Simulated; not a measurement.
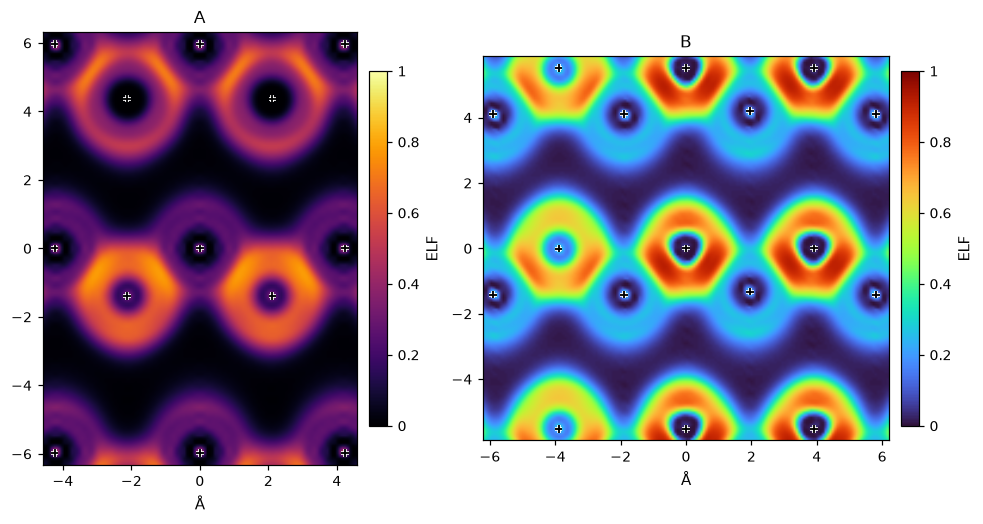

The electron localisation function of 2 systems, each on a plane through atoms (crosses mark nuclei in the plane).

These are results of DFT, PBE, plane waves, PAW, not measurements.

System 1: Ga2SbAs, the (010) plane of the conventional cell. Space group P-4m2; started from the ordered alloy on zincblende lattice prototype, which need not be the ambient phase.

```yaml
crystal:
  lattice:
    - [4.23868, 0.00000, 0.00000]
    - [0.00000, 4.23868, 0.00000]
    - [0.00000, 0.00000, 11.93409]
  atoms:
    - { symbol: As, position: [0.50000, 0.00000, 0.11613] }
    - { symbol: Ga, position: [0.50000, 0.50000, 0.00000] }
    - { symbol: As, position: [0.00000, 0.50000, 0.88387] }
    - { symbol: Ga, position: [0.00000, 0.00000, 0.76757] }
    - { symbol: Sb, position: [0.50000, 0.00000, 0.63351] }
    - { symbol: Ga, position: [0.50000, 0.50000, 0.50000] }
    - { symbol: Sb, position: [0.00000, 0.50000, 0.36649] }
    - { symbol: Ga, position: [0.00000, 0.00000, 0.23243] }
```

System 2: Ga3AsP2, the (100) plane of the conventional cell. Space group Imm2; started from the ordered alloy on zincblende lattice prototype, which need not be the ambient phase; computed pressure about 3 GPa in this cell.

```cif
data_structure
_symmetry_space_group_name_H-M 'P 1'
_symmetry_Int_Tables_number 1
_cell_length_a 3.9040
_cell_length_b 11.7125
_cell_length_c 5.5215
_cell_angle_alpha 90.000
_cell_angle_beta 90.000
_cell_angle_gamma 90.000
_cell_volume 252.48
loop_
_atom_site_label
_atom_site_type_symbol
_atom_site_fract_x
_atom_site_fract_y
_atom_site_fract_z
_atom_site_occupancy
P1 P 0.00000 0.33259 0.00032 1
P2 P 0.50000 0.83259 0.50032 1
Ga1 Ga 0.50000 0.32898 0.24440 1
Ga2 Ga 0.00000 0.82898 0.74440 1
P3 P 0.00000 0.66741 0.00032 1
P4 P 0.50000 0.16741 0.50032 1
Ga3 Ga 0.50000 0.67102 0.24440 1
Ga4 Ga 0.00000 0.17102 0.74440 1
As1 As 0.50000 0.50000 0.49922 1
As2 As 0.00000 0.00000 0.99922 1
Ga5 Ga 0.50000 0.00000 0.26134 1
Ga6 Ga 0.00000 0.50000 0.76134 1
```

**Match each panel to its system.**

Panel A is system 1, Ga2SbAs: the plane holds Ga, As and Sb. Ga–As (2.53 Å): the ELF peaks at about 0.80 between the atoms; a shared electron pair. Panel B is system 2, Ga3AsP2: the plane holds P, Ga and As. Ga–P (2.36 Å): the ELF peaks at about 0.90 in the valence shell of P, 0.8 Å from its nucleus, and is about 0.75 at the midpoint.

Wall times: PBE band structure (6 atoms), 22 s on 4 threads of Arm Neoverse V1; PBE relaxation (8 atoms), 37 s on 4 threads of Arm Neoverse V2. Launch command: `dft run input.yaml --threads 4 --pin off --max-ram 6451MiB --backend cpu --events-out ev --progress --plain --runs-dir out`. The times give a sense of scale, and aren't a controlled comparison. The hosts were shared, so the times are rough. The program was a development build.
